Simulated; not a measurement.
ZnSe2

```
CELL_PARAMETERS angstrom
3.64591 0.00000 0.00000
-1.82296 3.15745 0.00000
0.00000 0.00000 5.64902
ATOMIC_POSITIONS crystal
Zn 0.00000 0.00000 0.00000
Se 0.33333 0.66667 0.26172
Se 0.33333 0.66667 0.73828
```

Space group P-6m2; a cell that goes back to a database of computed crystals (as listed there, or changed since), not necessarily the ambient phase; started from the MoS2-187 prototype, which need not be the ambient phase.

All numbers below come from DFT, PBEsol, plane waves, PAW.

The density is the valence pseudo-density of a PAW calculation; it isn't the true density close to the nuclei.

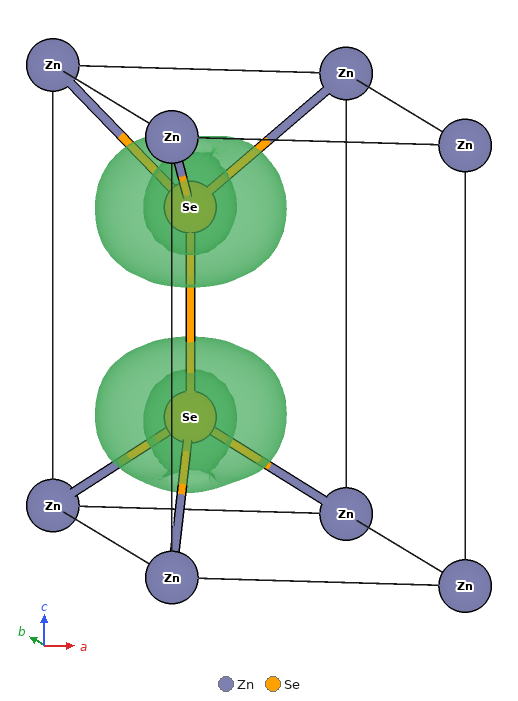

Figure 1. Isosurface of the electron localisation function at 0.7 (green), seen slightly off an axis. Only the valence region is drawn (cores and ρ < 0.01 e/Å³ removed). Sticks mark near contacts.

### Describe the localisation domains.

The ELF exceeds this value in two regions wrapped around Se (the valence shell of each), counted in one cell of 3 atoms. Any copies at cell faces, edges or corners count once. Profiles from the grid: Zn–Se (2.57 Å): the ELF is about 0.50 at the midpoint. Se–Se (2.69 Å): the ELF is about 0.45 at the midpoint.

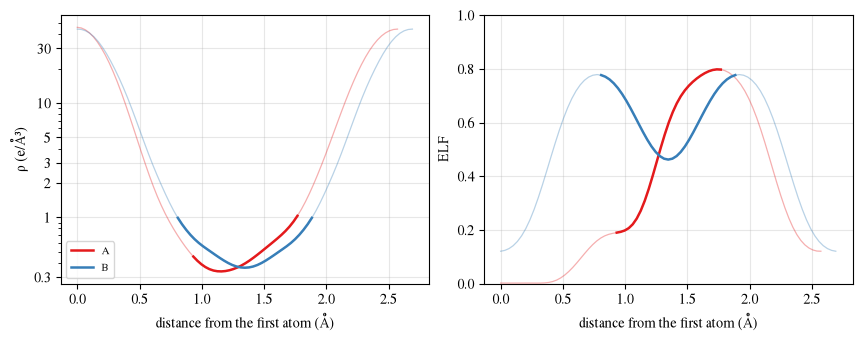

Figure 2. Valence pseudo-density and electron localisation function along straight lines between neighbouring atoms. Thin, pale parts lie inside the atomic spheres.

### Which curve belongs to which contact (Se–Se and Zn–Se)? The first atom named is at distance zero.

Curve A: Zn–Se (2.57 Å): the density is about 0.36 e/Å³ at the midpoint; the ELF is about 0.50 at the midpoint. Curve B: Se–Se (2.69 Å): the density is about 0.36 e/Å³ at the midpoint; the ELF is about 0.45 at the midpoint.

Cost: the PBEsol relaxation behind this (3 atoms in its input) took 87 s (wall time) on 2 threads of Arm Neoverse V2, with a peak memory of 0.36 GiB. Command: `dft run input.yaml --threads 2 --pin off --max-ram 2211MiB --backend cpu --events-out ev --progress --plain --runs-dir out`. The host was shared, and the program was a development build.
